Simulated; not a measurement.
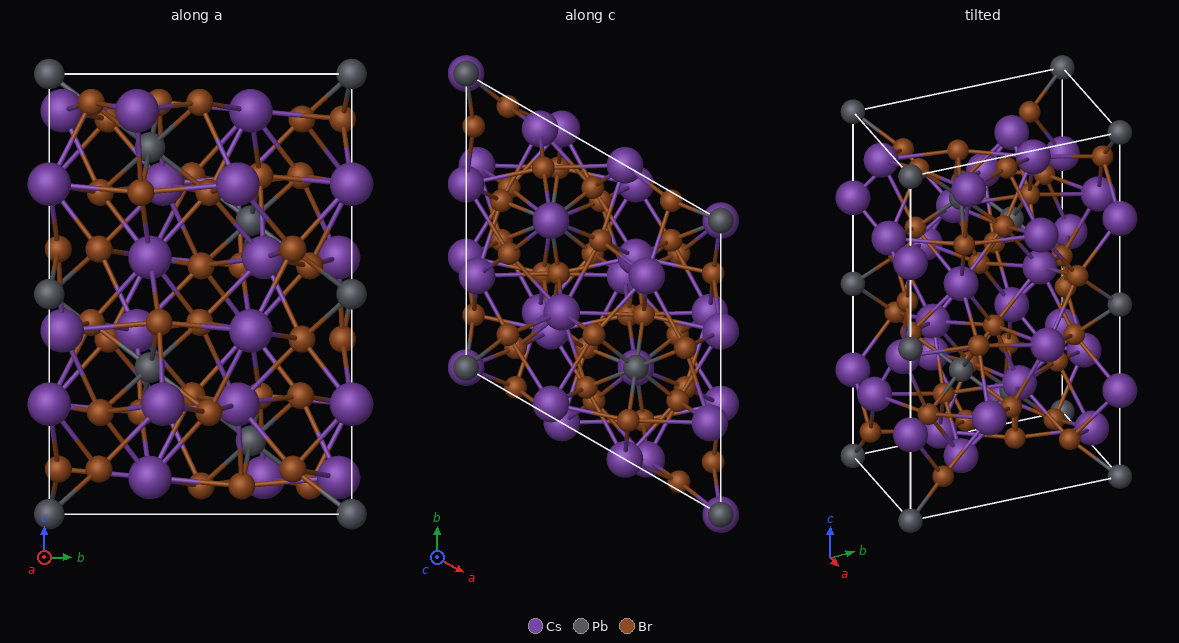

Structure drawing (ball-and-stick), viewed along the a axis, along the c axis and slightly off an axis. The frame is the conventional unit cell; atoms at its boundary are shown with their periodic copies. Cell: a = 13.722 Å, b = 13.722 Å, c = 17.299 Å, α = 90.00°, β = 90.00°, γ = 120.00°.

The stoichiometry is Cs$_{4}$PbBr$_{6}$. The structure has R-3c (No. 167) symmetry and a rhombohedral (trigonal R) lattice. The cell comprises 6 formula units: 24 Cs, 6 Pb, 36 Br. Each Pb atom is coordinated by six Br in an octahedral arrangement at about 3.1 Å. About every Br there are five Cs and one Pb in a distorted octahedral arrangement (about 3.6 to 3.8 Å to Cs, 3.1 Å to Pb). Cs takes two kinds of site: 18e with eight Br at about 3.7 to 3.8 Å; 6a with six Br in a distorted trigonal prismatic arrangement at about 3.6 Å. With all bonds counted the structure is a three-dimensional framework. Leaving out the bonds to Cs, what remains is separate PbBr6 groups.

Its origin is a measured structure from the Crystallography Open Database. Earlier steps of the study may have refined or changed the cell and positions. It was run through an electronic-structure code as a DFT input.

The run behind this (22 atoms in its input) took 3.2 min of wall time on one thread of Intel Xeon 6975P-C (Granite Rapids), with a peak memory of 1.6 GiB. Launch command: `dft run input.yaml --threads 1 --pin off --max-ram 3072MiB --backend cpu --events-out ev --progress --plain --runs-dir out`. The host was shared, and the program was a development build.
